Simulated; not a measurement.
## Thickness series of a ZrC/BP/Hf junction

Aim: the conductance of ZrC/BP/Hf junctions as the barrier thickens. The lower electrode is ZrC rock salt(111), the upper one Hf hcp(0001); the barrier is BP zinc blende(111) (whole bilayers). In the first transport cell, after relaxation, the nearest pair of electrode and barrier is Zr–P at 3.03 Å, at a slant, at the lower face and Hf–B at 2.56 Å, at a slant, at the upper one. All share a net of side 3.33 Å, which strains the lower electrode by +0.0 %, the upper one by +4.1 % and the barrier by +3.5 %, against typed lattice constants near PBE's. The first steps treat the bulk electrodes alone.

Method: PBE DFT, plane waves, PAW files, in the first sound run; inputs show where later runs differ.

## Step 1: Set-up

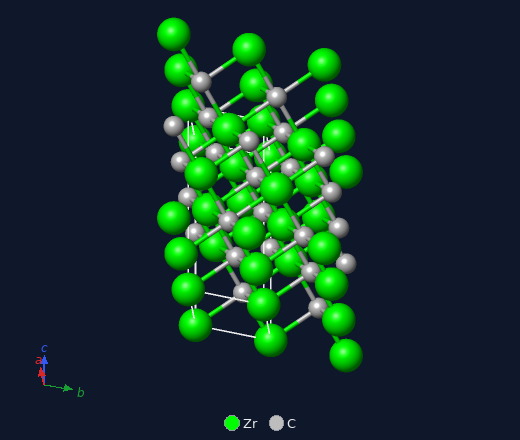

Start, viewed from a free direction; zirconium green, carbon light grey. 3×2×1 cells are drawn. Bonds to atoms that aren't drawn are left out. Some periodic images of atoms are drawn too.

## Step 2: The strained electrode, 6 atoms, electrode ZrC rock salt(111)

The electrode is held to the junction's net and relaxed along the normal; its spacing is used for the ideal lead layers.

Input file input.yaml:

```yaml
crystal:
  lattice:
    - [3.33, 0.0, 0.0]
    - [-1.665, 2.8838645946, 0.0]
    - [0.0, 0.0, 8.1587702258]
  atoms:
    - { symbol: Zr, position: [0.0, 0.0, 0.0] }
    - { symbol: C, position: [0.3333333333, 0.6666666667, 0.1666666667] }
    - { symbol: Zr, position: [0.6666666667, 0.3333333333, 0.3333333333] }
    - { symbol: C, position: [0.0, 0.0, 0.5] }
    - { symbol: Zr, position: [0.3333333333, 0.6666666667, 0.6666666667] }
    - { symbol: C, position: [0.6666666667, 0.3333333333, 0.8333333333] }
kpoints:
  mp_grid: { grid: [12, 12, 4] }
scf:
  occupations: { method: fermi_dirac, width: 0.1 }
  max_iter: 150
hamiltonian:
  xc: pbe
relax:
  f_tol: 0.01
  max_steps: 40
  cell: { fix: [a, b, angles] }
```

Command:

```bash
$ dft run input.yaml --threads 4 --pin off --max-ram 10240MiB --backend cpu --events-out ev --progress --plain --runs-dir out
```

Numbers of over 12 decimals in the logs are rounded to 6 here.

Output:

```text
Engine: dft, aarch64-unknown-linux-gnu
Pseudopotentials: kind: paw
Pseudopotential: Zr, paw, valence charge 12, recommended cutoff 420 eV (normal), Zr.paw
Pseudopotential: C, paw, valence charge 4, recommended cutoff 420 eV (normal), C.paw
Functional definition: PBE
  parameter kappa = 0.804
  parameter beta = 0.066725
  exchange = pbe_x(kappa = kappa, mu = beta*pi^2/3)
  correlation = pbe_c(beta = beta)
Crystal: 6 atoms, lattice volume = 78.351 Å³
Basis set: ecut = 420 eV, 1563 PW (Γ), exchange–correlation on 48×48×120 points (8 copies of the dense FFT grid, shifted against one another)
Bands: 30, of which v1, the nominal top of the filled ones, is band 24 counted from 1 (23 counted from 0)
Symmetry: 36 space group operations
Space group: R-3m (ITA 166), of the structure as read, at distance tolerance 4.3e-5 Å
k-points: 69 of 576
Non-local potential: Zr, projectors of the file, l = 0: 3, l = 1: 2, l = 2: 2, l = 3: 2
Non-local potential: C, projectors of the file, l = 0: 2, l = 1: 2, l = 2: 1
PAW form: soft (Blöchl's): semilocal exchange-correlation on the pseudo side does not see the compensation charge
PAW one-centre angular grid: Zr, 590 points (default); XC on 64 Gauss nodes
PAW one-centre angular grid: C, 110 points (default); XC on 64 Gauss nodes
Initial density: superposition of atomic densities (neutral atoms: chi_scale 0, normalization atom), corrected by the library's trained network
Initial wavefunctions: pseudopotential atomic-orbital guess
Functional: x = pbe(κ = 0.804, μ = 0.219515), c = pbe(β = 0.066725)
SCF iter   1: F=—  HF=-13309.503495 eV  |F-HF|=—  |Δ(HF+E_count)|=         —  Δρ=1.38e-3  dr2=1.43e-3  ethr=1.77e-3  ⟨swp⟩=4.2  Hψ=8009  notcnv=0
preconditioner: auto → Kerker (q_TF=auto, 2.514 Å⁻¹)  [metal: Δε(μ)=0.090 eV  Ē_g=16.613 eV  σ=0.100 eV  W_gap=0.22  n_scr=24 (ndim 8)  ℏωp=27.2 eV  f_vac=0.000  D(μ)=0.91/eV (n_scr^D=2)]
SCF iter   2: F=—  HF=-13309.501703 eV  |F-HF|=—  |Δ(HF+E_count)|=   1.79e-3  Δρ=5.48e-4  dr2=8.00e-5  ethr=2.99e-6  ⟨swp⟩=2.0  Hψ=4199  notcnv=0
SCF iter   3: F=—  HF=-13309.501772 eV  |F-HF|=—  |Δ(HF+E_count)|=   6.84e-5  Δρ=2.47e-4  dr2=1.41e-5  ethr=1.67e-7  ⟨swp⟩=2.0  Hψ=2618  notcnv=0
SCF iter   4: F=—  HF=-13309.501787 eV  |F-HF|=—  |Δ(HF+E_count)|=   1.52e-5  Δρ=2.69e-5  dr2=4.22e-7  ethr=2.93e-8  ⟨swp⟩=2.9  Hψ=3640  notcnv=0
iter 5 did not close the SCF: its close was put off for the readings that it lacked (scf_convergence_deferred on its scf_iter line)
SCF iter   5: F=-13309.501787 eV  HF=-13309.501787 eV  |F-HF|=7.99e-9  |Δ(HF+E_count)|=   1.74e-8  Δρ=9.15e-6  dr2=4.35e-8  ethr=8.80e-10  ⟨swp⟩=2.3  Hψ=3171  notcnv=0
SCF iter   6: F=-13309.501787 eV  HF=-13309.501787 eV  |F-HF|=3.09e-10  |Δ(HF+E_count)|=   1.52e-8  Δρ=1.54e-6  dr2=7.87e-10  ethr=9.06e-11  ⟨swp⟩=2.0  Hψ=6627  notcnv=0
SCF 1 converged in 6 iterations: F = -13309.501787 eV  dr2 = 7.87e-10
  greatest PAW one-centre occupation: 0.996 electrons in one spin orbital (limit 2), on the Zr atom at site 4 (counted from 0), in its partial waves of l = 0
relax step   1: F+E_penalty+E_count = -13309.50178707 eV  Δ(F+E_penalty+E_count) = +0.000e0 eV  max|allowed force component| = 3.194e-26 eV/Å  Δτ_max = 0.0000 Å  P = -0.108 GPa  Ω = 78.351 Å³  fix = [a, b, alpha, beta, gamma]  reactions: a -0.087, b -0.087 GPa  (6 SCF iters, dr2 threshold 1.00e-7 eV, accepted)
Crystal: 6 atoms, lattice volume = 78.276 Å³
Initial density: handed on by an earlier stage of this run
Initial wavefunctions: those handed on with the density
iter 1 solved again at ethr=5.61e-8 eV; its pass at ethr=3.10e-3 eV (dr2=2.69e-5 eV) is discarded
SCF iter   1: F=—  HF=-13309.501860 eV  |F-HF|=—  |Δ(HF+E_count)|=         —  Δρ=1.56e-4  dr2=2.28e-5  ethr=5.61e-8  ⟨swp⟩=2.0  Hψ=10192  notcnv=0
preconditioner: auto → Kerker (q_TF=auto, 2.515 Å⁻¹)  [metal: Δε(μ)=0.087 eV  Ē_g=16.614 eV  σ=0.100 eV  W_gap=0.21  n_scr=24 (ndim 8)  ℏωp=27.2 eV  f_vac=0.000  D(μ)=0.91/eV (n_scr^D=2)]
SCF iter   2: F=—  HF=-13309.501855 eV  |F-HF|=—  |Δ(HF+E_count)|=   5.83e-6  Δρ=4.54e-5  dr2=1.24e-6  ethr=4.75e-8  ⟨swp⟩=2.0  Hψ=2893  notcnv=0
SCF iter   3: F=—  HF=-13309.501854 eV  |F-HF|=—  |Δ(HF+E_count)|=   1.74e-7  Δρ=2.03e-5  dr2=2.27e-7  ethr=2.59e-9  ⟨swp⟩=2.3  Hψ=2686  notcnv=0
SCF iter   4: F=-13309.501854 eV  HF=-13309.501854 eV  |F-HF|=1.95e-10  |Δ(HF+E_count)|=   2.16e-8  Δρ=2.59e-6  dr2=4.74e-9  ethr=1.18e-10  ⟨swp⟩=4.0  Hψ=7281  notcnv=0
SCF 2 converged in 4 iterations: F = -13309.501854 eV  dr2 = 4.74e-9
relax step   2: F+E_penalty+E_count = -13309.50185440 eV  Δ(F+E_penalty+E_count) = -6.733e-5 eV  max|allowed force component| = 4.506e-27 eV/Å  Δτ_max = 0.0000 Å  P = +0.105 GPa  Ω = 78.276 Å³  energy of the carried Pulay correction = +9.224e-5 eV  fix = [a, b, alpha, beta, gamma]  (4 SCF iters, dr2 threshold 5.69e-8 eV, rejected (line search))
Crystal: 6 atoms, lattice volume = 78.323 Å³
iter 1 solved again at ethr=2.14e-8 eV; its pass at ethr=3.10e-3 eV (dr2=1.03e-5 eV) is discarded
SCF iter   1: F=—  HF=-13309.501836 eV  |F-HF|=—  |Δ(HF+E_count)|=         —  Δρ=9.75e-5  dr2=8.85e-6  ethr=2.14e-8  ⟨swp⟩=2.0  Hψ=10205  notcnv=0
preconditioner: auto → Kerker (q_TF=auto, 2.514 Å⁻¹)  [metal: Δε(μ)=0.086 eV  Ē_g=16.613 eV  σ=0.100 eV  W_gap=0.21  n_scr=24 (ndim 8)  ℏωp=27.2 eV  f_vac=0.000  D(μ)=0.91/eV (n_scr^D=2)]
SCF iter   2: F=—  HF=-13309.501834 eV  |F-HF|=—  |Δ(HF+E_count)|=   1.93e-6  Δρ=2.82e-5  dr2=4.59e-7  ethr=1.84e-8  ⟨swp⟩=2.0  Hψ=2893  notcnv=0
SCF iter   3: F=—  HF=-13309.501834 eV  |F-HF|=—  |Δ(HF+E_count)|=   6.19e-8  Δρ=1.24e-5  dr2=8.10e-8  ethr=9.57e-10  ⟨swp⟩=2.3  Hψ=2674  notcnv=0
SCF iter   4: F=—  HF=-13309.501834 eV  |F-HF|=—  |Δ(HF+E_count)|=   8.34e-9  Δρ=1.52e-6  dr2=1.63e-9  ethr=1.69e-10  ⟨swp⟩=2.9  Hψ=3757  notcnv=0
SCF iter   5: F=-13309.501834 eV  HF=-13309.501834 eV  |F-HF|=9.09e-12  |Δ(HF+E_count)|=  1.98e-10  Δρ=2.98e-7  dr2=4.88e-11  ethr=1.00e-12  ⟨swp⟩=3.1  Hψ=8516  notcnv=0
SCF 3 converged in 5 iterations: F = -13309.501834 eV  dr2 = 4.88e-11
relax step   3: F+E_penalty+E_count = -13309.50183405 eV  Δ(F+E_penalty+E_count) = -4.697e-5 eV  max|allowed force component| = 6.377e-29 eV/Å  Δτ_max = 0.0000 Å  P = -0.030 GPa  Ω = 78.323 Å³  energy of the carried Pulay correction = +3.402e-5 eV  fix = [a, b, alpha, beta, gamma]  reactions: a -0.044, b -0.044 GPa  (5 SCF iters, accepted)
Initial wavefunctions: pseudopotential atomic-orbital guess (no wavefunctions were taken with the density)
iter 1 solved again at ethr=3.94e-8 eV; its pass at ethr=3.10e-3 eV (dr2=1.89e-5 eV) is discarded
SCF iter   1: F=—  HF=-13309.501774 eV  |F-HF|=—  |Δ(HF+E_count)|=         —  Δρ=2.17e-6  dr2=5.10e-10  ethr=3.94e-8  ⟨swp⟩=3.3  Hψ=13596  notcnv=0
eigensolver tolerance schedule: the retry pair's looser diagonalisation over-reported the residual by 37057.29 of it (diagonalisation noise at 0.89 of the residual, at the tolerance the schedule requests for it); recorded, not acted on — ethr = c·dr2/N_el stays at c = 1.0e-1
SCF iter   2: F=—  HF=-13309.501774 eV  |F-HF|=—  |Δ(HF+E_count)|=   2.75e-7  Δρ=1.20e-6  dr2=1.47e-10  ethr=1.06e-12  ⟨swp⟩=3.4  Hψ=4509  notcnv=0
SCF iter   3: F=-13309.501774 eV  HF=-13309.501774 eV  |F-HF|=0.00e0  |Δ(HF+E_count)|=  5.44e-10  Δρ=1.17e-7  dr2=2.49e-12  ethr=1.00e-12  ⟨swp⟩=4.0  Hψ=6513  notcnv=0
SCF 4 converged in 3 iterations: F = -13309.501774 eV  dr2 = 2.49e-12
relax step   4: F+E_penalty+E_count = -13309.50177358 eV  Δ(F+E_penalty+E_count) = +6.046e-5 eV  max|allowed force component| = 4.061e-27 eV/Å  Δτ_max = 0.0000 Å  P = -0.030 GPa  Ω = 78.323 Å³  fix = [a, b, alpha, beta, gamma]  reactions: a -0.045, b -0.045 GPa  stress off target by 1.43e-3 GPa on what of the cell is left free  SCF on the basis re-selected at this cell (its energy is not comparable with the rows above)  (3 SCF iters)
basis re-selected at this cell: Δ(F+E_penalty+E_count) = +6.046e-5 eV, ΔP = -0.001 GPa vs the last step (what re-selecting the basis moved, of the pressure what is left beyond the Pulay correction that the steps carried, after the strain that the cell walked since its last selection, with what the two solves' SCF thresholds leave and, on support functions, any second-order correction that the steps lacked; it is no m [...]
SCF converged after 3 iterations
Free energy (F): -13309.501774 eV
Harris-Foulkes:  -13309.501774 eV  (|F-HF|=0.00e0)
Internal energy: -13309.470842 eV  (E = F + TS)
E sigma→0 (E₀):  -13309.486308 eV
Entropy (-TS):   -0.030932 eV (-5.155 meV/atom)
Fermi energy:    14.786617 eV
--- Per-component energies (eV) ---
  E_band       = -150.969470
  E_kinetic    = 1266.574692
  E_local      = -1792.846401  (includes V_loc(G=0)·N_el)
  E_nonlocal   = 313.140960
  E_hartree    = 538.134614
  E_xc         = -633.987875
  E_vxc        = -757.912926  (∫ρ·V_xc dr)
  E_paw        = -9155.955961  (= ΣΔE_a)
  E_vpaw       = -256.195138  (= ΣTr[D̂ρ^β])
  E_aug_tail   = 0.000102  (compensation charges beyond the density's cutoff)
  E_ewald      = -3844.530972
  E_smearing   = -0.030932  (= −TS)
  E_closure    = -0.000000  (closes the sum)
  Σ components = -13309.501774   (vs F -13309.501774, Δ=0.00e0)
--- Forces (eV/Å), atoms counted from 1 ---
  atom   1  Zr     0.00000000     0.00000000     0.00000000
  atom   2  C      0.00000000    -0.00000000     0.00000000
  atom   3  Zr    -0.00000000     0.00000000     0.00000000
  atom   4  C      0.00000000     0.00000000     0.00000000
  atom   5  Zr     0.00000000     0.00000000     0.00000000
  atom   6  C     -0.00000000    -0.00000000     0.00000000
  max |Σ_I F_I| component: 1.75e-27 eV/Å
--- Stress (GPa, compression-positive) ---
       -0.044866      -0.000000      -0.000000
       -0.000000      -0.044866      -0.000000
       -0.000000      -0.000000      -0.001428
  P = ⅓ Tr σ = -0.0304 GPa (-0.304 kbar)
--- Relaxed structure (3 steps of the walk, 2 accepted, 1 SCFs on fresh bases) ---
  F+E_penalty+E_count = -13309.50177358 eV   max|allowed force component| = 4.061e-27 eV/Å   (the final SCF, on the basis selected at the relaxed cell)
  cell:  # Å, volume = 78.3234 Å³
    - [3.330000, 0, 0]
    - [-1.665000, 2.883865, 0]
    - [0, 0, 8.155906]
  atoms:
    - { symbol: Zr, position: [0, 0, 0] }
    - { symbol: C, position: [0.333333, 0.666667, 0.166667] }
    - { symbol: Zr, position: [0.666667, 0.333333, 0.333333] }
    - { symbol: C, position: [0, 0, 0.5] }
    - { symbol: Zr, position: [0.333333, 0.666667, 0.666667] }
    - { symbol: C, position: [0.666667, 0.333333, 0.833333] }
```

Elapsed: 7.5 s, on 4 threads of Arm Neoverse V1, shared host; peak memory 0.47 GiB; 27 s of CPU time.

Little changed from the start: no atom moved by 0.005 Å and no cell edge by 0.1 %.

This step gave:

```
free energy  : -13309.5018 eV
Fermi energy : 14.79 eV
pressure     : -0.03039 GPa
```

## Step 3: Layer spacing of the electrode, 2 atoms, electrode Hf hcp(0001)

System of this step: Hf. The structure is hexagonal, space group P6_3/mmc (No. 194). Conventional cell: a = 3.330 Å, b = 3.330 Å, c = 4.906 Å, α = 90.00°, β = 90.00°, γ = 120.00°. Nearest to Hf lie 12 Hf at 3.12 to 3.33 Å.

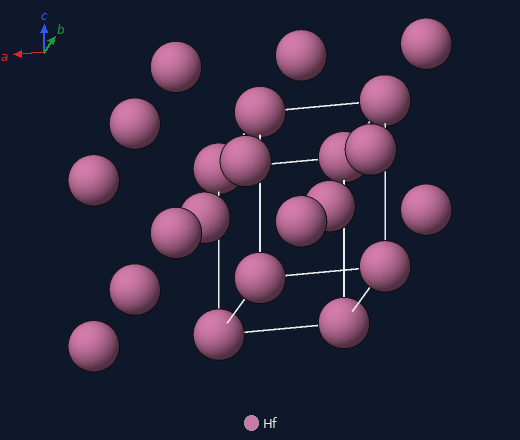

The cell of this step (hafnium pink). 2×2×1 cells are drawn. Some periodic images of atoms are drawn too.

The electrode is held to the junction's net and relaxed along the normal; its spacing is used for the ideal lead layers.

input.yaml, the sections that differ from step 2:

```yaml
crystal:
  lattice:
    - [3.33, 0.0, 0.0]
    - [-1.665, 2.8838645946, 0.0]
    - [0.0, 0.0, 4.906390625]
  atoms:
    - { symbol: Hf, position: [0.0, 0.0, 0.0] }
    - { symbol: Hf, position: [0.3333333333, 0.6666666667, 0.5] }
kpoints:
  mp_grid: { grid: [12, 12, 6] }
# scf, hamiltonian, relax: as in step 2
```

Output:

```text
[...]
Crystal: 2 atoms, lattice volume = 47.117 Å³
Basis set: ecut = 420 eV, 929 PW (Γ), exchange–correlation on 48×48×72 points (8 copies of the dense FFT grid, shifted against one another)
Bands: 32, of which v1, the nominal top of the filled ones, is band 26 counted from 1 (25 counted from 0)
Symmetry: 24 space group operations
[...]
k-points: 76 of 864
[...]
SCF iter   1: F=—  HF=-31442.667943 eV  |F-HF|=—  |Δ(HF+E_count)|=         —  Δρ=3.13e-3  dr2=2.78e-3  ethr=1.77e-3  ⟨swp⟩=4.1  Hψ=7850  notcnv=0
[...]
SCF iter   6: F=-31442.668362 eV  HF=-31442.668362 eV  |F-HF|=2.64e-9  |Δ(HF+E_count)|=   2.25e-7  Δρ=1.39e-5  dr2=6.74e-8  ethr=1.92e-10  ⟨swp⟩=3.8  Hψ=11715  notcnv=0
SCF 1 converged in 6 iterations: F = -31442.668362 eV  dr2 = 6.74e-8
[...]
relax step   1: F+E_penalty+E_count = -31442.66836238 eV  Δ(F+E_penalty+E_count) = +0.000e0 eV  max|allowed force component| = 1.388e-16 eV/Å  Δτ_max = 0.0000 Å  P = -3.933 GPa  Ω = 47.117 Å³  fix = [a, b, alpha, beta, gamma]  reactions: a -6.518, b -6.518 GPa  (6 SCF iters, dr2 threshold 1.00e-7 eV, accepted)
Crystal: 2 atoms, lattice volume = 47.669 Å³
[...]
SCF iter   5: F=-31442.668821 eV  HF=-31442.668821 eV  |F-HF|=2.37e-8  |Δ(HF+E_count)|=   2.99e-7  Δρ=7.54e-6  dr2=2.87e-8  ethr=3.85e-10  ⟨swp⟩=4.3  Hψ=8942  notcnv=0
SCF 2 converged in 5 iterations: F = -31442.668821 eV  dr2 = 2.87e-8
relax step   2: F+E_penalty+E_count = -31442.66882115 eV  Δ(F+E_penalty+E_count) = -4.588e-4 eV  max|allowed force component| = 1.943e-16 eV/Å  Δτ_max = 0.0000 Å  P = -5.081 GPa  Ω = 47.669 Å³  energy of the carried Pulay correction = -1.359e-4 eV  fix = [a, b, alpha, beta, gamma]  reactions: a -7.185, b -7.185 GPa  (5 SCF iters, dr2 threshold 2.00e-7 eV, accepted)
Crystal: 2 atoms, lattice volume = 47.441 Å³
[...]
SCF iter   4: F=-31442.669511 eV  HF=-31442.669511 eV  |F-HF|=8.60e-8  |Δ(HF+E_count)|=   1.20e-7  Δρ=1.65e-5  dr2=1.09e-7  ethr=3.85e-10  ⟨swp⟩=4.8  Hψ=9418  notcnv=0
SCF 3 converged in 4 iterations: F = -31442.669511 eV  dr2 = 1.09e-7
relax step   3: F+E_penalty+E_count = -31442.66951088 eV  Δ(F+E_penalty+E_count) = -6.897e-4 eV  max|allowed force component| = 4.533e-16 eV/Å  Δτ_max = 0.0000 Å  P = -4.616 GPa  Ω = 47.441 Å³  energy of the carried Pulay correction = -7.989e-5 eV  fix = [a, b, alpha, beta, gamma]  reactions: a -6.916, b -6.916 GPa  (4 SCF iters, dr2 threshold 2.00e-7 eV, accepted)
[...]
SCF iter   6: F=-31442.669594 eV  HF=-31442.669594 eV  |F-HF|=2.18e-11  |Δ(HF+E_count)|=  7.28e-12  Δρ=9.30e-8  dr2=4.99e-12  ethr=1.00e-12  ⟨swp⟩=6.0  Hψ=11851  notcnv=0
SCF 4 converged in 6 iterations: F = -31442.669594 eV  dr2 = 4.99e-12
relax step   4: F+E_penalty+E_count = -31442.66959439 eV  Δ(F+E_penalty+E_count) = -8.351e-5 eV  max|allowed force component| = 3.423e-16 eV/Å  Δτ_max = 0.0000 Å  P = -4.615 GPa  Ω = 47.441 Å³  fix = [a, b, alpha, beta, gamma]  reactions: a -6.916, b -6.916 GPa  stress off target by 1.36e-2 GPa on what of the cell is left free  SCF on the basis re-selected at this cell (its energy is not comparable with the rows above)  (6 SCF iters)
basis re-selected at this cell: Δ(F+E_penalty+E_count) = -8.351e-5 eV, ΔP = +0.000 GPa vs the last step (what re-selecting the basis moved, of the pressure what is left beyond the Pulay correction that the steps carried, after the strain that the cell walked since its last selection, with what the two solves' SCF thresholds leave and, on support functions, any second-order correction that the steps lacked; it is no m [...]
SCF converged after 6 iterations
Free energy (F): -31442.669594 eV
[...]
Internal energy: -31442.614321 eV  (E = F + TS)
E sigma→0 (E₀):  -31442.641958 eV
Entropy (-TS):   -0.055273 eV (-27.637 meV/atom)
Fermi energy:    18.661264 eV
[...]
--- Stress (GPa, compression-positive) ---
       -6.916125       0.000000      -0.000000
        0.000000      -6.916125      -0.000000
        0.000000      -0.000000      -0.013593
  P = ⅓ Tr σ = -4.6153 GPa (-46.153 kbar)
--- Relaxed structure (3 steps of the walk, 3 accepted, 1 SCFs on fresh bases) ---
[...]
cell:  # Å, volume = 47.4408 Å³
    - [3.330000, 0, 0.0]
    - [-1.665000, 2.883865, 0.0]
    - [0.0, 0.0, 4.940067]
  atoms:
    - { symbol: Hf, position: [9.251858539620035e-18, -5.088522196306339e-17, 0.0] }
    - { symbol: Hf, position: [0.333333, 0.666667, 0.5] }
```

Run time: 5 s. Hardware: 4 threads; peak memory 0.41 GiB; 18 s of CPU time.

Step by step:

```csv
step,energy less that of the first step (eV),largest force component (eV/Å),pressure (GPa),volume (Å³)
1,0.0000,0.0000,-3.93,47.12
2,-0.0005,0.0000,-5.08,47.67
3,-0.0011,0.0000,-4.62,47.44
4*,-0.0012,0.0000,-4.62,47.44
```

Relaxation steps marked * repeat the geometry before them on a plane-wave basis chosen anew for their cell, so energy and pressure can jump there.

The run keeps the 24 symmetry operations that it works with, so distortions that break them were not tested.

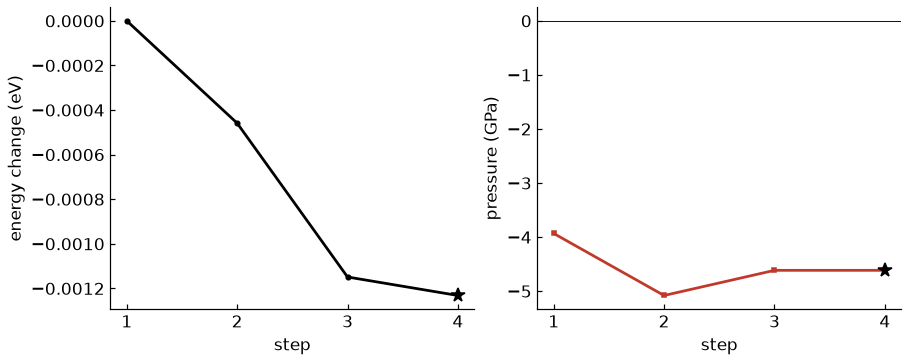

Energy and pressure along the relaxation. Stars mark steps on a basis chosen anew.

```csv
"conventional cell, symmetrised",before,after,change
a (Å),3.330,3.330,-0.0 %
b (Å),3.330,3.330,-0.0 %
c (Å),4.906,4.940,+0.7 %
volume (Å³/atom),23.56,23.72,+0.7 %
```

Final coordinates:

```xyz
2
Lattice="3.3300 0.0000 0.0000 -1.6650 2.8839 0.0000 0.0000 0.0000 4.9401" Properties=species:S:1:pos:R:3 pbc="T T T"
Hf    0.0000    0.0000    0.0000
Hf    0.0000    1.9226    2.4700
```

This step gave:

```yaml
free_energy: -31442.6696 eV
fermi_energy: 18.66 eV
pressure: -4.615 GPa
```

The cell grew by 0.7 % in volume.

(Part 1 of 7 ends here.)

[Logs are printed without paths, hosts, clocks, repeated set-up lines and the standing remarks that a program may print on its own settings, such as how far it seeks lower states.]

[Hosts, paths, dates, database ids (printed as entryN), source tags and the programs' standing remarks are cut or masked in the printed files.]
